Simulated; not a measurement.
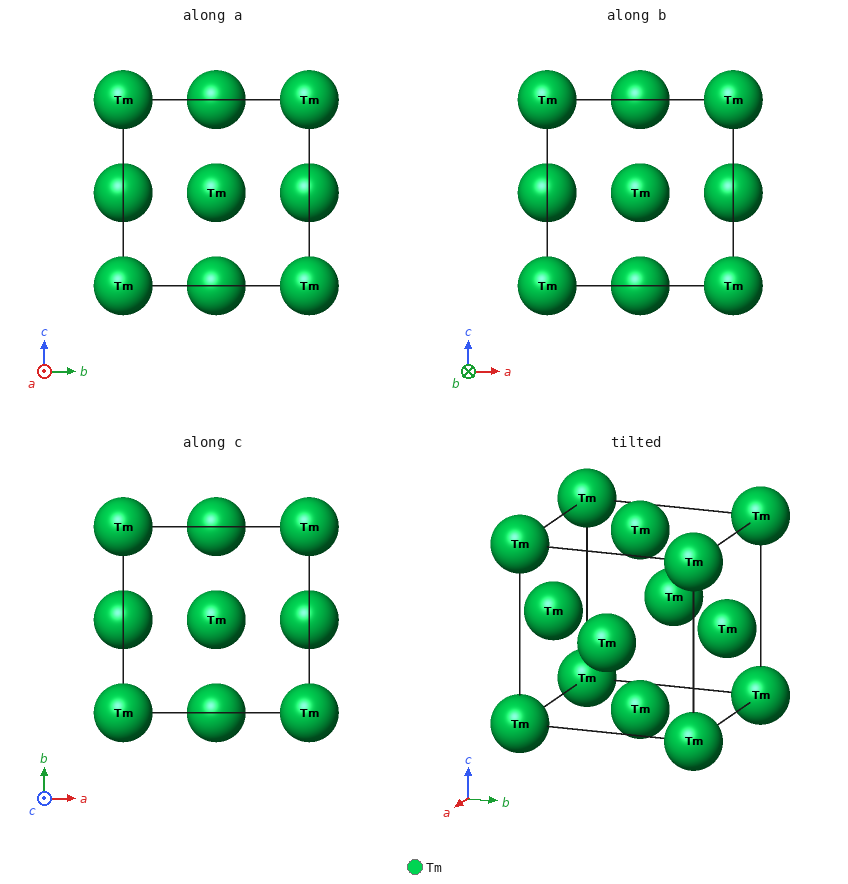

Drawn in the spheres-only manner and seen along the a axis, along the b axis, along the c axis and slightly off an axis. The frame is the conventional unit cell; atoms at its boundary are shown with their periodic copies.

Lattice parameters: a = 4.941 Å, b = 4.941 Å, c = 4.941 Å, α = 90.00°, β = 90.00°, γ = 90.00°. Put a along x and b in the xy plane.

Reconstruct the structure as a POSCAR file.

```
Tm
1.0
     4.941    0.000    0.000
     0.000    4.941    0.000
     0.000    0.000    4.941
Tm
4
Direct
  0.0000 0.0000 0.0000
  0.0000 0.5000 0.5000
  0.5000 0.0000 0.5000
  0.5000 0.5000 0.0000
```

The initial geometry was a structure type filled with this element by a generator (whether the element takes this form wasn't checked). Earlier steps of the study may have refined or changed the cell and positions. It was run through an electronic-structure code as a DFT input.

Timing: the PBE single point behind this took 40 s of wall time on 2 threads (processor not recorded). The program was a development build.
